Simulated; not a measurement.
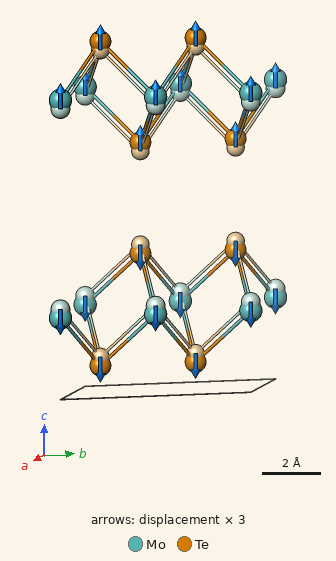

This is a constrained relaxation of a slab of composition Te₂Mo. The starting structure is drawn faded, the final one solid; blue arrows show the displacements, magnified 3 times.

The picture is a ball-and-stick view of the 1 × 2 repeat of the cell, outlined in the plane, without the vacuum, seen slightly off an axis.

Case: bilayer, upper layer turned by 180 degrees and shifted by (0, 0).

Computed with DFT PBE+D3(BJ), scalar-relativistic, plane waves, PAW.

The input:
```yaml
crystal:
  lattice:
    - [3.4448781674, 0.0, 0.0]
    - [-1.7224390837, 2.9833520059, 0.0]
    - [0.0, 0.0, 47.6195117056]
  atoms:
    - { symbol: Mo, position: [0.0, 0.0, 0.4259245037] }
    - { symbol: Te, position: [0.3333333333, 0.6666666667, 0.4653503377] }
    - { symbol: Te, position: [0.6666666667, 0.3333333333, 0.3864986697] }
    - { symbol: Mo, position: [0.0, 0.0, 0.5740754963] }
    - { symbol: Te, position: [0.6666666667, 0.3333333333, 0.6135013303] }
    - { symbol: Te, position: [0.3333333333, 0.6666666667, 0.5346496623] }
  periodic: [true, true, false]
basis:
  ecutwfc: 420
kpoints:
  mp_grid: { grid: [12, 12, 1] }
  band_path:
    path:
      - [0, 0, 0]
      - [0.5, 0, 0]
      - [0.3333333333333, 0.3333333333333, 0]
      - [0, 0, 0]
    npoints: 8
hamiltonian:
  xc: pbe
  dispersion: d3bj
scf:
  occupations: { method: gaussian, width: 0.1 }
output:
  forces: true
  stress: true
  eigenvalues: true
relax:
  adjacent_minimum: "off"
  f_tol: 0.01
  max_steps: 50
  constraints: [{ sites: [0, 3], fix: xy }]
```

Command:
```bash
dft run input.yaml --threads 2 --pin off --max-ram 5120MiB --backend cpu --events-out ev --progress --plain --runs-dir out
```

### What did the optimiser do to the structure, and how much energy did it gain?

The largest moves relative to the layer's centre, 0.31 Å, are those of Mo1, Te2, Te3, Mo4, Te5 and Te6. Te6 goes along the normal (+c). Largest moves by element: Te 0.31 Å, Mo 0.31 Å. The cell doesn't change. Among the contacts that change: Te2–Te6 3.300 → 3.915 Å. Over 5 accepted moves (6 points after the start) the energy falls by 0.180 eV per cell of the calculation. Largest force component: 0.69 eV/Å at the start, 0.008 eV/Å at the end. 1 step only repeated the SCF at the same geometry. Cost: 70 s on 2 threads of AMD EPYC 9R45 96-Core Processor (Zen 5), on a shared host, peak memory 0.97 GiB.
